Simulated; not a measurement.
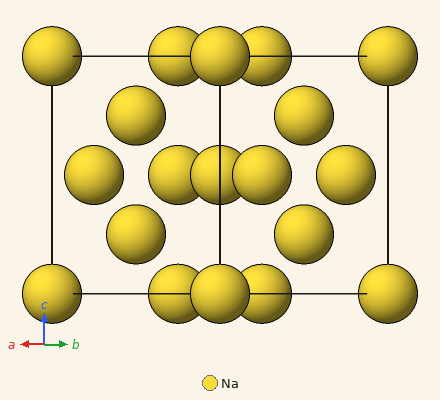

The structure, seen along [110]; the drawing may span several cells.

Given this structure, the input geometry of an electronic-structure calculation (not necessarily at equilibrium); the starting structure was generated, so it need not be a known form of this composition, written in its standard cell:

```cif
data_structure
_symmetry_space_group_name_H-M 'Pm-3n'
_symmetry_Int_Tables_number 223
_cell_length_a 6.7068
_cell_length_b 6.7068
_cell_length_c 6.7068
_cell_angle_alpha 90.000
_cell_angle_beta 90.000
_cell_angle_gamma 90.000
_cell_volume 301.68
loop_
_atom_site_label
_atom_site_type_symbol
_atom_site_symmetry_multiplicity
_atom_site_Wyckoff_symbol
_atom_site_fract_x
_atom_site_fract_y
_atom_site_fract_z
_atom_site_occupancy
Na1 Na 2 a 0.00000 0.00000 0.00000 1
Na2 Na 6 c 0.25000 0.00000 0.50000 1
```

Predict the [110] zone-axis pattern (300 kV, kinematic, B = 0.8 Å²).

Answer. The spots form a rectangular net whose two shortest vectors correspond to d = 4.74 Å and 3.35 Å, 90.0° apart. They are 1 -1 0 (itself too weak to see) and 0 0 2. The pattern has symmetry 2mm. A glide plane extinguishes reflections such as 1 -1 -1, 1 -1 1, 2 -2 -1; a screw axis and a glide plane both extinguish reflections such as 0 0 1, 0 0 3, 0 0 5; reflections such as 1 -1 0, 2 -2 0, 1 -1 -4 are allowed by the space group alone, but for these atoms absent or too weak to see.

Strongest reflections with d > 1.19 Å, one of each family (|F|² from tabulated Gaussian fits of the electron scattering factors, times a small damping for the curvature of the Ewald sphere):

```json
{"hkl": "0 0 2", "d (Å)": "3.353", "I (strongest = 100)": "100"}
{"hkl": "0 0 4", "d (Å)": "1.677", "I (strongest = 100)": "98"}
{"hkl": "1 -1 2", "d (Å)": "2.738", "I (strongest = 100)": "67"}
{"hkl": "2 -2 2", "d (Å)": "1.936", "I (strongest = 100)": "33"}
{"hkl": "3 -3 2", "d (Å)": "1.430", "I (strongest = 100)": "17"}
```

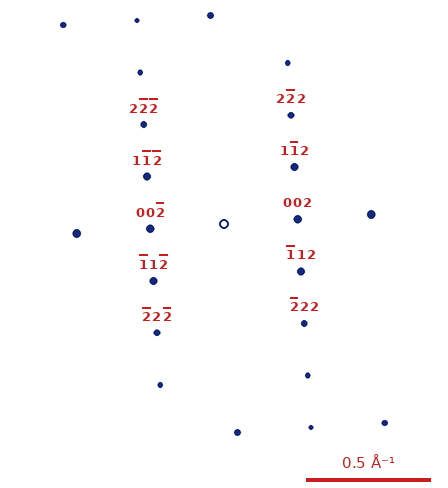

Calculated pattern, seen from the source side with [110] pointing towards the source.

The calculation behind this (8 atoms in its input) needed 15 s (wall time) on 2 threads (processor not recorded). The program was a development build.
